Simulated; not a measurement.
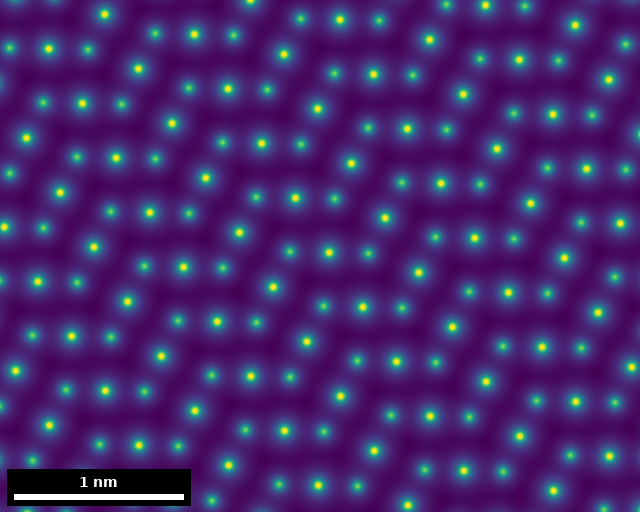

Map of the projected electrostatic potential of ThSb. Computed as the sum of neutral-atom potentials (tabulated electron scattering factors, B = 0.5 Å²) projected along the beam and smoothed by 0.25 Å; brighter is more positive. The display is stretched by a gamma of 0.7; percentages refer to the linear signal.

### Give the net of the columns and its spacings.

The pattern repeats on a rectangular net of 3.8 × 7.8 Å.

### What is the plane group of the image?

p2mg: mirror lines in one direction, glide lines across them, twofold points on the glide lines.

### How many columns does the smallest repeating cell hold, and how many levels of brightness?

4 columns in the primitive cell of 29.4 Å², with 2 levels of brightness (about 100, 65 % of the brightest, counted from the darkest point).

The crystal is ThSb (P6_3/mmc, No. 194) seen along [100]. Model: the end point of a relaxation at fixed volume with DFT PBEsol, scalar-relativistic, plane waves, PAW; the starting structure was generated, so it need not be a known form of this composition.

Time and hardware: a run of the PBEsol fixed-volume relaxation behind this (4 atoms in its input) needed 8.7 s of wall time on 4 threads of Arm Neoverse N1, with a peak memory of 0.53 GiB. The host was shared, so the time is rough. The program was a development build.
